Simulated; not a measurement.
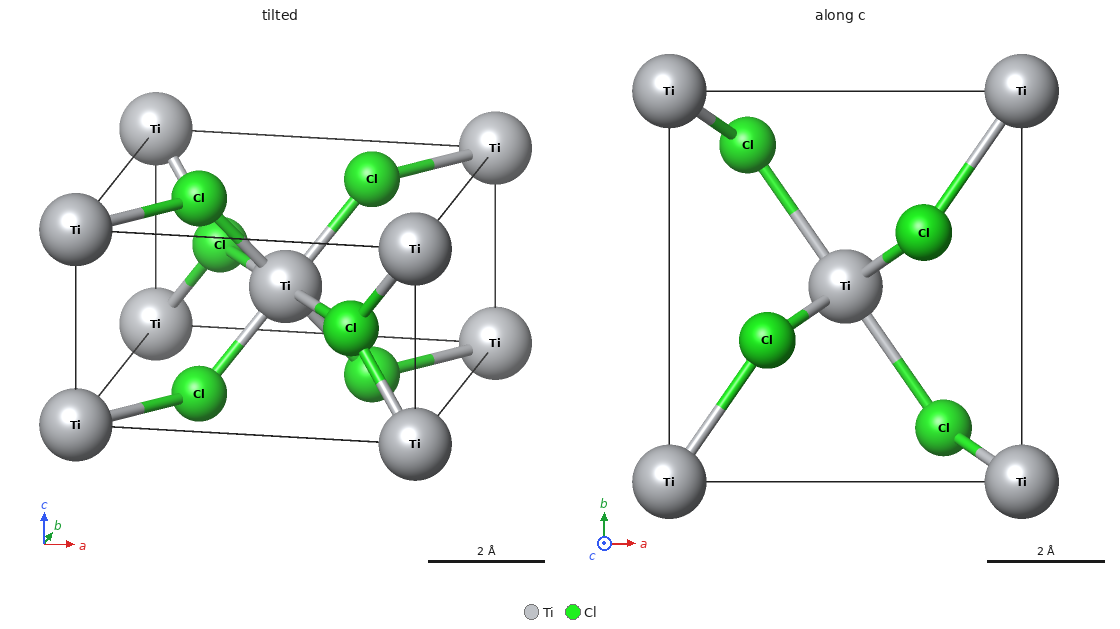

Crystal structure, ball-and-stick style, seen slightly off an axis and along the c axis. One conventional unit cell is framed, with atoms on its boundary repeated. Cell: a = 6.03 Å, b = 6.68 Å, c = 3.52 Å, α = 90.00°, β = 90.00°, γ = 90.00°.

The geometry is that of a generated cell, made by putting these elements into a known structure type (the compound may or may not exist in this form), without relaxation. An electronic-structure calculation with the program was run on it.

Question: Describe the crystal.

Answer: The stoichiometry is TiCl₂. Space group: Pnnm (No. 58). Lattice: primitive orthorhombic. The cell holds 6 atoms (2 Ti, 4 Cl), Z = 2. The coordination shell of Ti holds six Cl in a distorted octahedral arrangement at about 2.4 to 2.9 Å. The Cl atoms are each bonded to three Ti at about 2.4 to 2.9 Å. Not all metal-metal contacts are counted. The bonds build a three-dimensional framework.

The numbers come from DFT, PAW plane waves, r2SCAN+U, using a cutoff energy of 500 eV, k-points about 0.38 Å⁻¹ apart, Fermi-Dirac smearing of 0.016 eV, U_eff = 4.30 eV on Ti d, collinear spins.

Question: Which atoms carry magnetic moments in this run, and how do they order?

Answer: The state reached is antiferromagnetic. Sizes: Ti 1.5 μB; net moment 0.0 μB in the run's cell of 12 atoms.

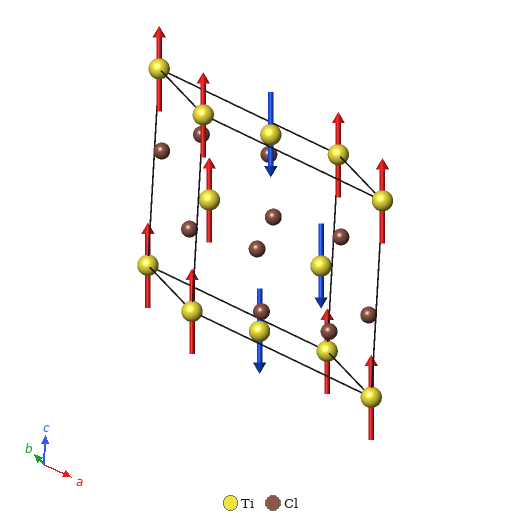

Site moments above 0.25 μB as arrows, small induced ones on non-metal atoms left out (red along the largest or up, blue against, purple across). The run's cell of 12 atoms is drawn in a reduced setting, so axes and origin can differ from the first picture.

Question: Classify it as metallic or gapped, with the value.

Answer: An insulator at this level, with a gap of 4.36 eV on the k-mesh.

Question: What are the atomic charges by Bader's partition?

Answer: Ti +1.59 e; Cl -0.79 e.

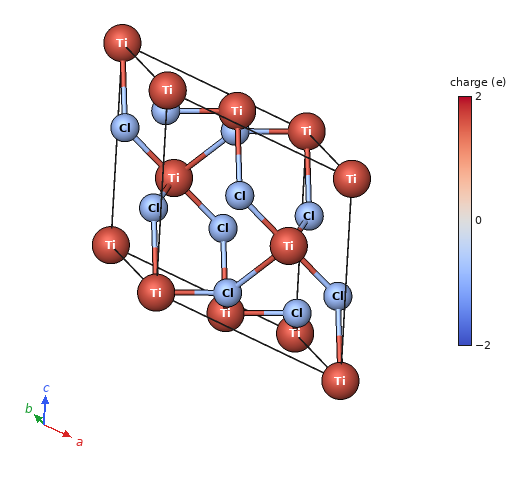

The atoms coloured by those charges. The run's cell of 12 atoms is drawn in a reduced setting, so axes and origin can differ from the first picture.

Question: Do the forces and the stress vanish for this geometry?

Answer: No. The largest force is 1.91 eV/Å, on Cl. The pressure is 7.9 GPa, so the cell would expand. The stress isn't hydrostatic: its largest component is 15.0 GPa in size.

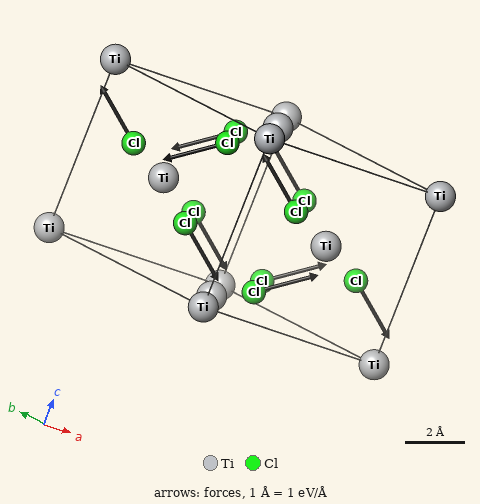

The forces as arrows. The run's cell of 12 atoms is drawn in a reduced setting, so axes and origin can differ from the first picture.

Run time: the run behind this (12 atoms in its input) took 3.2 min of wall time on 2 threads (processor not recorded). The program was a development build.
